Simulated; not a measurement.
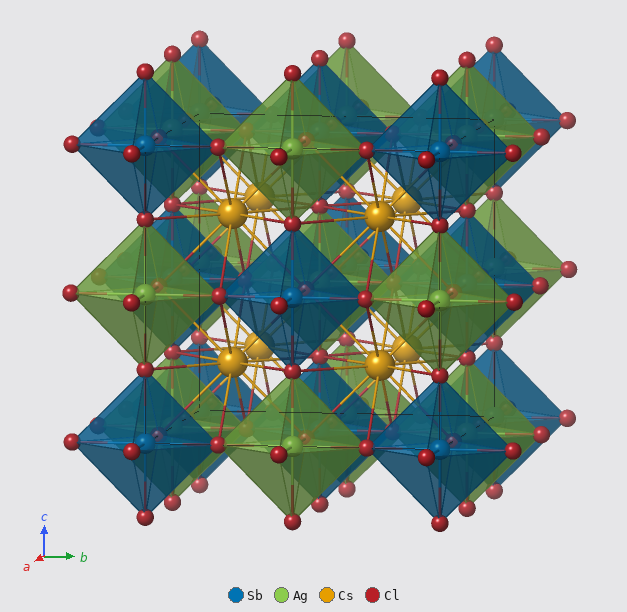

Polyhedral representation of a periodic structure, projected slightly off an axis. The wireframe shows the conventional unit cell. A few atoms beyond the faces are included. Cell: a = 10.82 Å, b = 10.82 Å, c = 10.82 Å, α = 90.00°, β = 90.00°, γ = 90.00°.

Shown is a generated cell, made by putting these elements into a known structure type (the compound may or may not exist in this form), as it stood before any relaxation. The program was used for an electronic-structure calculation on it.

Question: Summary of the structure:

Answer: The stoichiometry is Cs$_{2}$AgSbCl$_{6}$. The structure has Fm-3m (No. 225) symmetry and a face-centred cubic lattice. Among the common structure types it is double perovskite (elpasolite, K₂NaAlF₆ type). Content of the cell: 8 Cs, 4 Ag, 4 Sb, 24 Cl (Z = 4). The polyhedra are AgCl6 octahedra and SbCl6 octahedra; they share corners. Sb is linked to six Cl in an octahedral arrangement at about 2.7 Å. The Ag atoms are each bonded to six Cl in an octahedral arrangement at about 2.7 Å. The neighbours of Cs are twelve Cl in a cuboctahedral arrangement at about 3.8 Å. The coordination shell of Cl holds four Cs, one Sb and one Ag in a distorted octahedral arrangement (about 3.8 Å to Cs, 2.7 Å to Sb, 2.7 Å to Ag).

The numbers come from an electronic-structure code, DFT, PAW plane waves, PBE, using plane waves to 420 eV, k-points about 0.25 Å⁻¹ apart, cold smearing of 0.015 eV, no spin polarisation.

Question: Is the electronic structure metallic or gapped?

Answer: A semiconductor at this level, with a gap of 1.36 eV on the k-mesh.

Question: State the Bader charges by element.

Answer: Cs +0.88 e; Ag +0.61 e; Sb +1.57 e; Cl -0.66 e.

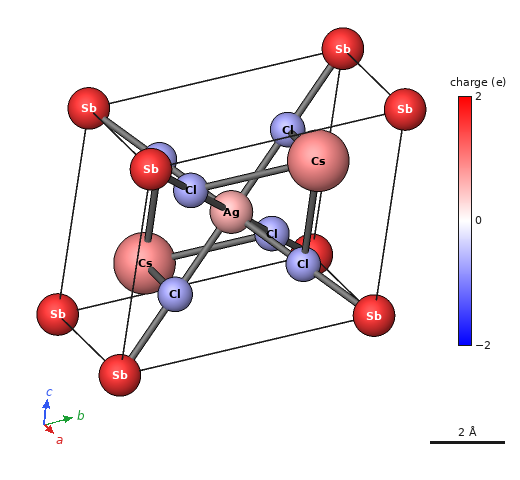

The atoms coloured by those charges. The run's cell of 10 atoms is drawn, so axes and origin can differ from the first picture.

Question: Can this geometry be taken as optimised?

Answer: No. The largest force is 0.06 eV/Å, on Cl. The pressure is 0.1 GPa, close to zero.

Timing: the run behind this (10 atoms in its input) took 95 s on one thread (processor not recorded). The program was a development build.
